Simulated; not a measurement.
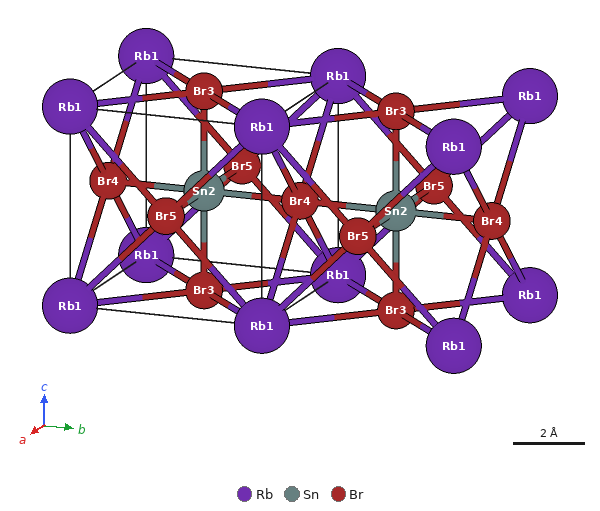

*The structure (ball-and-stick view of the cell of the calculation, repeated 1 × 2 × 1, seen slightly off an axis; atoms are numbered from 1 in the order of the input). An atom can appear more than once, as a periodic image.*

## Band-structure calculation of RbSnBr3

The run: band-structure calculation of RbSnBr3 (5 atoms in the cell). Method and program: DFT, r2SCAN, plane waves, PAW, no spin polarisation.

The structure was built on a prototype by a generator; it need not be a known phase. The geometry comes from this level: r2SCAN (a point of a series of strains). Figures and captions count atoms from 1; the log counts them from 0 in places.

## Output
```
scf.n_extra_bands = 5 over 22 filled bands (N_el = 44.0): the run solves 27 bands
Engine: dft, aarch64-unknown-linux-gnu
Pseudopotentials: kind: paw
Pseudopotential: Rb, paw, valence charge 9, recommended cutoff 500 eV (meta_gga), Rb.paw
Pseudopotential: Sn, paw, valence charge 14, recommended cutoff 500 eV (meta_gga), Sn.paw
Pseudopotential: Br, paw, valence charge 7, recommended cutoff 500 eV (meta_gga), Br.paw
Functional definition: r2SCAN
  parameter k0 = 0.174
  parameter k1 = 0.065
  parameter a1 = 4.9479
  exchange = r2scan_x(k0 = k0, k1 = k1, a1 = a1)
  correlation = r2scan_c
Crystal: 5 atoms, lattice volume = 197.145 Å³
Basis set: ecut = 500 eV, 4945 PW (Γ), exchange–correlation on 180×180×180 points (64 copies of the dense FFT grid, shifted against one another)
Bands: 27, of which v1, the nominal top of the filled ones, is band 22 counted from 1 (21 counted from 0)
Symmetry: 48 space group operations
Space group: Pm-3m (ITA 221), of the structure as read, at distance tolerance 5.8e-5 Å
k-points: 10 of 64
Non-local potential: Rb, projectors of the file, l = 0: 3, l = 1: 2, l = 2: 2
Non-local potential: Sn, projectors of the file, l = 0: 2, l = 1: 2, l = 2: 2, l = 3: 2
Non-local potential: Br, projectors of the file, l = 0: 2, l = 1: 2, l = 2: 2
PAW form: soft (Blöchl's): semilocal exchange-correlation on the pseudo side does not see the compensation charge
PAW frozen core: Rb, regenerated for the run's functional (the file was generated under x = pbe(κ = 0.804, μ = 0.2195149727645171), c = pbe(β = 0.06672455060314922))
PAW frozen core: Sn, regenerated for the run's functional (the file was generated under x = pbe(κ = 0.804, μ = 0.2195149727645171), c = pbe(β = 0.06672455060314922))
PAW frozen core: Br, regenerated for the run's functional (the file was generated under x = pbe(κ = 0.804, μ = 0.2195149727645171), c = pbe(β = 0.06672455060314922))
PAW one-centre angular grid: Rb, 302 points (default); XC on 160 Gauss nodes
PAW one-centre angular grid: Sn, 590 points (default); XC on 249 of its mesh's 2787 points in the sphere
PAW one-centre angular grid: Br, 302 points (default); XC on 160 Gauss nodes
Initial density: superposition of atomic densities (neutral atoms: chi_scale 0, normalization atom), corrected by the library's trained network
Initial wavefunctions: pseudopotential atomic-orbital guess
Functional: x = r2scan, c = r2scan; τ floored in thin density (d = 2e-4 eV/Å³)
SCF iter   1: F=—  HF=-17701.580360 eV  |F-HF|=—  |Δ(HF+E_count)|=         —  Δρ=3.31e-3  dr2=3.55e-2  dr2_τ=7.57e-3  ethr=1.77e-3  ⟨swp⟩=5.3  Hψ=1144  notcnv=0  defer=25
preconditioner: auto → Resta (q_TF=auto, 2.125 Å⁻¹)  ε∞=3.0  [insulator: Δε(μ)=0.636 eV  Ē_g=9.568 eV  n_scr=26 (ndim 8)  ℏωp=13.5 eV  f_vac=0.093  ε∞_Penn≈3.0]
SCF iter   2: F=—  HF=-17701.601373 eV  |F-HF|=—  |Δ(HF+E_count)|=   2.10e-2  Δρ=1.72e-3  dr2=1.01e-2  dr2_τ=2.06e-4  ethr=8.07e-5  ⟨swp⟩=2.5  Hψ=490  notcnv=0  defer=28
SCF iter   3: F=—  HF=-17701.600118 eV  |F-HF|=—  |Δ(HF+E_count)|=   1.25e-3  Δρ=2.52e-4  dr2=2.02e-4  dr2_τ=1.16e-5  ethr=2.29e-5  ⟨swp⟩=3.0  Hψ=414  notcnv=0  defer=28
SCF iter   4: F=—  HF=-17701.600168 eV  |F-HF|=—  |Δ(HF+E_count)|=   4.97e-5  Δρ=8.70e-5  dr2=2.65e-5  dr2_τ=1.19e-6  ethr=4.59e-7  ⟨swp⟩=2.0  Hψ=501  notcnv=0  defer=28
SCF iter   5: F=—  HF=-17701.600120 eV  |F-HF|=—  |Δ(HF+E_count)|=   4.81e-5  Δρ=2.57e-5  dr2=3.31e-6  dr2_τ=1.03e-7  ethr=6.03e-8  ⟨swp⟩=2.0  Hψ=465  notcnv=0  defer=27
SCF iter   6: F=—  HF=-17701.600120 eV  |F-HF|=—  |Δ(HF+E_count)|=   4.65e-7  Δρ=7.41e-6  dr2=1.54e-7  dr2_τ=1.31e-8  ethr=7.52e-9  ⟨swp⟩=2.1  Hψ=390  notcnv=0  defer=27
SCF iter   7: F=-17701.600120 eV  HF=-17701.600120 eV  |F-HF|=5.16e-9  |Δ(HF+E_count)|=   9.77e-8  Δρ=2.00e-6  dr2=7.83e-9  dr2_τ=3.81e-10  ethr=2.27e-10  ⟨swp⟩=18.5  Hψ=2574  notcnv=0
SCF 1 converged in 7 iterations: F = -17701.600120 eV  dr2 = 7.83e-9
  greatest PAW one-centre occupation: 0.993 electrons in one spin orbital (limit 2), on the Sn atom at site 1 (counted from 0), in its partial waves of l = 2
```

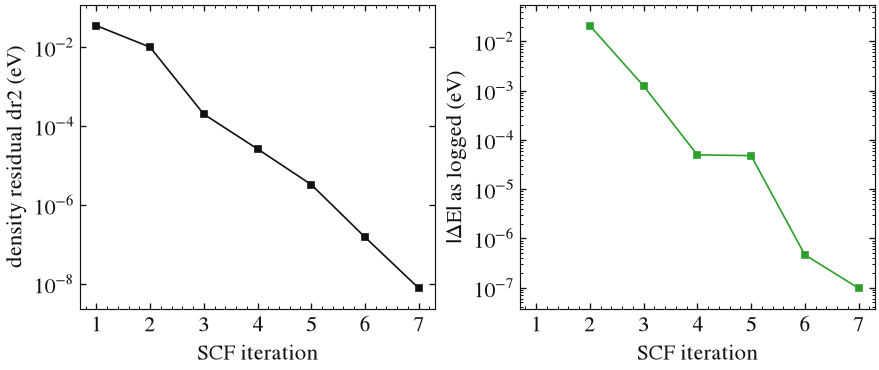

*Convergence of the self-consistent field: density residual dr2 and size of the energy change against the SCF iteration.*

The residual falls at every step.

```
NSCF: frozen V_eff on 4 k-points
SCF converged after 7 iterations
Free energy (F): -17701.600120 eV
Harris-Foulkes:  -17701.600120 eV  (|F-HF|=5.16e-9)
Internal energy: -17701.600120 eV  (E = F + TS)
E sigma→0 (E₀):  -17701.600120 eV
Fermi energy:    4.120980 eV
--- Per-component energies (eV) ---
  E_band       = -363.538110
  E_kinetic    = 778.490967
  E_local      = -2869.785641  (includes V_loc(G=0)·N_el)
  E_nonlocal   = 347.859010
  E_hartree    = 1186.053501
  E_xc         = -1253.191234
  E_vxc        = -601.095489  (∫ρ·V_xc dr)
  E_paw        = -13598.900697  (= ΣΔE_a)
  E_vpaw       = -424.017529  (= ΣTr[D̂ρ^β])
  E_aug_tail   = -0.000001  (compensation charges beyond the density's cutoff)
  E_vtau       = 32.905716  (kinetic-family band-sum trace: ∫τ·v_τ [+ j·A + Jᵃ·Aᵃ] dr)
  E_ewald      = -2292.239836
  E_core_change = 0.113811  (= ΣΔE_core)
  E_smearing   = -0.000000  (= −TS)
  E_closure    = 0.000000  (closes the sum)
  Σ components = -17701.600120   (vs F -17701.600120, Δ=0.00e0)
--- Forces (eV/Å), atoms counted from 1 ---
  atom   1  Rb    -0.00000000     0.00000000     0.00000000
  atom   2  Sn     0.00000000    -0.00000000     0.00000000
  atom   3  Br    -0.00000000     0.00000000    -0.00000000
  atom   4  Br     0.00000000    -0.00000000     0.00000000
  atom   5  Br     0.00000000     0.00000000     0.00000000
  max |Σ_I F_I| component: 3.23e-29 eV/Å
--- Stress (GPa, compression-positive) ---
        0.015886       0.000000      -0.000000
        0.000000       0.015886       0.000000
        0.000000       0.000000       0.015886
  P = ⅓ Tr σ = 0.0159 GPa (0.159 kbar)
--- Band table (eV; the first three rows and the last of 10) ---
  k-point 0: bands = ["-24.9299", "-19.0075", "-19.0075", "-18.9782", "-18.9782", "-18.9782", "-12.3606", "-11.7897", "-11.7897", "-8.4205", "-8.4205", "-8.4205", "-2.2810", "-1.5796", "-1.5796", "-1.5796", "0.7270", "0.7270", "0.7270", "0.8093", "0.8093", "0.8093", "6.1848", "8.0174", "8.0174", "8.6444", "8.6444"]
  k-point 1: bands = ["-24.9299", "-19.0075", "-19.0039", "-18.9783", "-18.9783", "-18.9782", "-12.2973", "-11.8709", "-11.7886", "-8.4194", "-8.4194", "-8.4170", "-3.1634", "-1.5196", "-1.5196", "-0.3517", "0.6325", "0.6325", "0.6648", "0.7686", "0.7686", "1.0053", "6.7532", "7.5295", "8.2722", "8.5046", "8.7519"]
  k-point 2: bands = ["-24.9298", "-19.0075", "-19.0004", "-18.9784", "-18.9784", "-18.9782", "-12.1909", "-11.9953", "-11.7876", "-8.4182", "-8.4182", "-8.4137", "-3.5612", "-1.4535", "-1.4535", "0.0409", "0.5125", "0.5125", "0.6052", "0.7498", "0.7498", "1.9232", "5.7274", "7.8068", "8.1612", "8.7613", "8.7613"]
  k-point 9: bands = ["-24.9295", "-18.9967", "-18.9967", "-18.9787", "-18.9787", "-18.9787", "-11.9899", "-11.9899", "-11.9899", "-8.4296", "-8.4296", "-8.4296", "-5.1168", "-0.1732", "-0.1732", "-0.1732", "0.4174", "0.4174", "1.2404", "1.2404", "1.2404", "4.1210", "4.7576", "4.7576", "4.7576", "7.5257", "9.2474"]
```

## File rho_z.tsv
```
# z_ang	rho[e/angstrom^3]
# format = dft-planar-average/11
# lattice	5.820079071	0.000000000	0.000000000
# lattice	0.000000000	5.820079071	0.000000000
# lattice	0.000000000	0.000000000	5.820079071
# sites	5
# site	37	0.000000000	0.000000000	0.000000000
# site	50	2.910039535	2.910039535	2.910039535
# site	35	2.910039535	2.910039535	0.000000000
# site	35	2.910039535	0.000000000	2.910039535
# site	35	0.000000000	2.910039535	2.910039535
0.000000	2.897365e-1
0.129335	2.878250e-1
0.258670	2.797354e-1
0.388005	2.604651e-1
0.517340	2.273844e-1
0.646675	1.841623e-1
0.776011	1.393917e-1
0.905346	1.012362e-1
1.034681	7.362254e-2
1.164016	5.655662e-2
1.293351	4.845983e-2
1.422686	4.797289e-2
1.552021	5.464228e-2
1.681356	6.898909e-2
1.810691	9.247325e-2
1.940026	1.274067e-1
2.069361	1.763392e-1
2.198697	2.404964e-1
2.328032	3.182827e-1
2.457367	4.053543e-1
2.586702	4.944261e-1
2.716037	5.722749e-1
2.845372	6.193089e-1
2.974707	6.193089e-1
3.104042	5.722749e-1
3.233377	4.944261e-1
3.362712	4.053543e-1
3.492047	3.182827e-1
3.621383	2.404964e-1
3.750718	1.763392e-1
3.880053	1.274067e-1
4.009388	9.247325e-2
4.138723	6.898909e-2
4.268058	5.464228e-2
4.397393	4.797289e-2
4.526728	4.845983e-2
4.656063	5.655662e-2
4.785398	7.362254e-2
4.914733	1.012362e-1
5.044069	1.393917e-1
5.173404	1.841623e-1
5.302739	2.273844e-1
5.432074	2.604651e-1
5.561409	2.797354e-1
5.690744	2.878250e-1
```

## File v_z.tsv
```
# z_ang	v_es[eV]	v_tot[eV]
# format = dft-planar-average/11
# xc	r2scan
# density_cutoff_ev	2000
# datasets	Rb=:simpson_from_first_knot:soft:shift=0	Sn=:simpson_from_first_knot:soft:shift=0	Br=:simpson_from_first_knot:soft:shift=0
# lattice	5.820079071	0.000000000	0.000000000
# lattice	0.000000000	5.820079071	0.000000000
# lattice	0.000000000	0.000000000	5.820079071
# sites	5
# site	37	0.000000000	0.000000000	0.000000000
# site	50	2.910039535	2.910039535	2.910039535
# site	35	2.910039535	2.910039535	0.000000000
# site	35	2.910039535	0.000000000	2.910039535
# site	35	0.000000000	2.910039535	2.910039535
0.000000	-4.353738e0	-1.349754e1
0.129335	-3.954259e0	-1.301077e1
0.258670	-2.817436e0	-1.156503e1
0.388005	-1.118103e0	-9.427230e0
0.517340	8.663023e-1	-6.955270e0
0.646675	2.795099e0	-4.480003e0
0.776011	4.348871e0	-2.371921e0
0.905346	5.378677e0	-7.611437e-1
1.034681	5.981998e0	3.771646e-1
1.164016	6.358237e0	1.105082e0
1.293351	6.577177e0	1.421467e0
1.422686	6.645112e0	1.353939e0
1.552021	6.565824e0	9.258341e-1
1.681356	6.318960e0	1.830135e-1
1.810691	5.858983e0	-8.582158e-1
1.940026	5.116966e0	-2.296116e0
2.069361	3.936387e0	-4.242724e0
2.198697	2.263745e0	-6.750445e0
2.328032	3.718286e-1	-9.505569e0
2.457367	-1.330406e0	-1.208244e1
2.586702	-2.580496e0	-1.424499e1
2.716037	-3.340125e0	-1.578227e1
2.845372	-3.685814e0	-1.656539e1
2.974707	-3.685814e0	-1.656539e1
3.104042	-3.340125e0	-1.578227e1
3.233377	-2.580496e0	-1.424499e1
3.362712	-1.330406e0	-1.208244e1
3.492047	3.718286e-1	-9.505569e0
3.621383	2.263745e0	-6.750445e0
3.750718	3.936387e0	-4.242724e0
3.880053	5.116966e0	-2.296116e0
4.009388	5.858983e0	-8.582158e-1
4.138723	6.318960e0	1.830135e-1
4.268058	6.565824e0	9.258341e-1
4.397393	6.645112e0	1.353939e0
4.526728	6.577177e0	1.421467e0
4.656063	6.358237e0	1.105082e0
4.785398	5.981998e0	3.771646e-1
4.914733	5.378677e0	-7.611437e-1
5.044069	4.348871e0	-2.371921e0
5.173404	2.795099e0	-4.480003e0
5.302739	8.663023e-1	-6.955270e0
5.432074	-1.118103e0	-9.427230e0
5.561409	-2.817436e0	-1.156503e1
5.690744	-3.954259e0	-1.301077e1
```

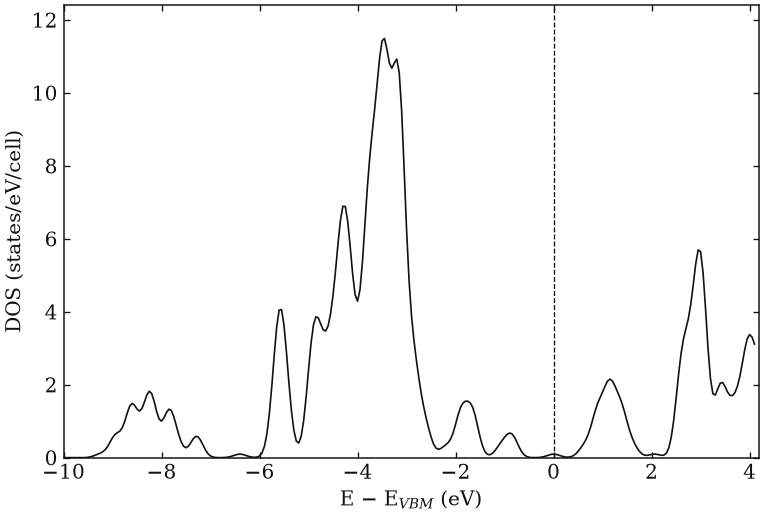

*Density of states (the curve is built from the levels of the k mesh with Gaussians 0.3 eV wide, which also blur the band edges), with energies from the valence-band top.*

There is a gap of 0.64 eV on the k-point mesh. Small ripples come from the finite k-point mesh.

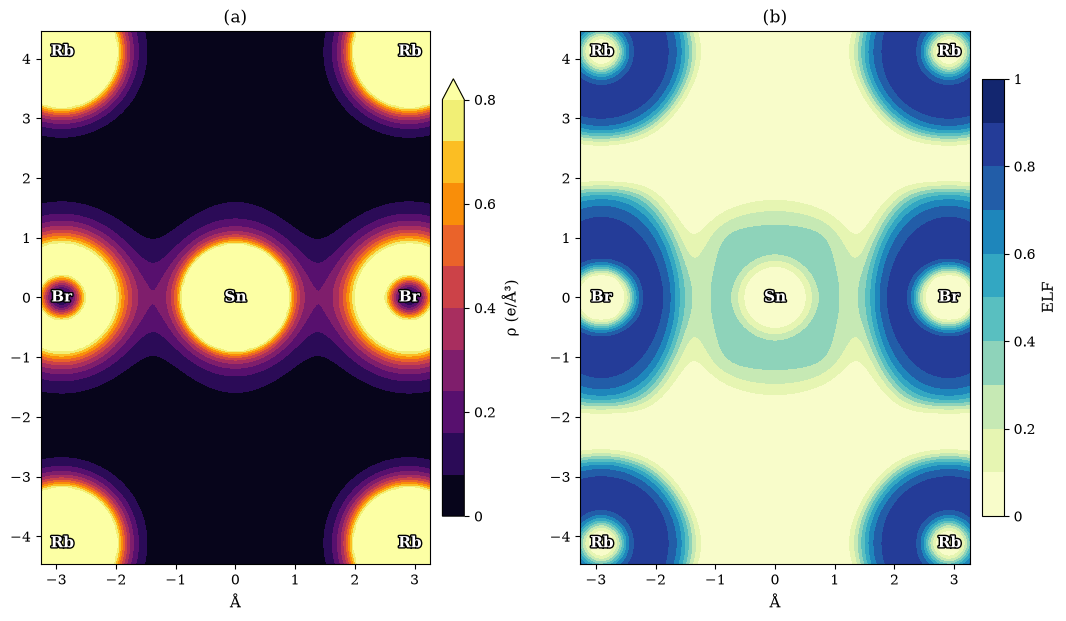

*(a) valence electron density; (b) ELF on the (101̄) plane of the conventional cell.*

Sn–Br (2.91 Å): ρ at the midpoint is about 0.25 e/Å³; the ELF peaks at about 0.85 in the valence shell of Br, 0.8 Å from its nucleus, and drops to about 0.25 between the two atoms. Rb–Br (4.12 Å): ρ is about 0.02 e/Å³ halfway; the ELF is about 0 at the midpoint, which marks a largely ionic contact. Away from the nuclei the density in this plane falls to 0.004 e/Å³ at its lowest. The strong features right at Rb lie inside the PAW spheres (semicore, d or f shells) and say nothing about bonding. Core electrons are frozen (PAW), so the fields are smoothed inside the atomic spheres.

This output came from the following input.

## Input
```yaml
crystal:
  lattice:
    - [5.8200790709, 0.0, 0.0]
    - [0.0, 5.8200790709, 0.0]
    - [0.0, 0.0, 5.8200790709]
  atoms:
    - { symbol: Rb, position: [0.0, 0.0, 0.0] }
    - { symbol: Sn, position: [0.5, 0.5, 0.5] }
    - { symbol: Br, position: [0.5, 0.5, 0.0] }
    - { symbol: Br, position: [0.5, 0.0, 0.5] }
    - { symbol: Br, position: [0.0, 0.5, 0.5] }
kpoints:
  mp_grid: { grid: [4, 4, 4] }
  band_path:
    path: [[0.0, 0.0, 0.0], [0.0, 0.5, 0.0], [0.5, 0.5, 0.0], [0.5, 0.5, 0.5]]
    npoints: 1
hamiltonian:
  xc: r2scan
scf:
  occupations: { method: fixed }
  n_extra_bands: 5
output:
  forces: true
  stress: true
  eigenvalues: true
  write_density: true
  write_potential: true
  elf: true
  volumetric_format: npy
```

Launched with:
```bash
dft run input.yaml --threads 4 --pin off --max-ram 4608MiB --backend cpu --events-out ev --progress --plain --runs-dir out
```

## Summary

- outcome: converged
- space group (tolerance 0.01 Å): Pm-3m (221)
- electrons treated: 44
- free energy: −17701.6001 eV
- Fermi energy: 4.121 eV
- gap on the k-point mesh: 0.64 eV
- pressure: 0.02 GPa
- largest force (length of the vector): under 0.001 eV/Å
- hardware: 4 threads of Arm Neoverse V1, 24 GiB of memory available, shared host
- wall time: 4.5 s (CPU time 15 s)
- peak memory: 0.88 GiB
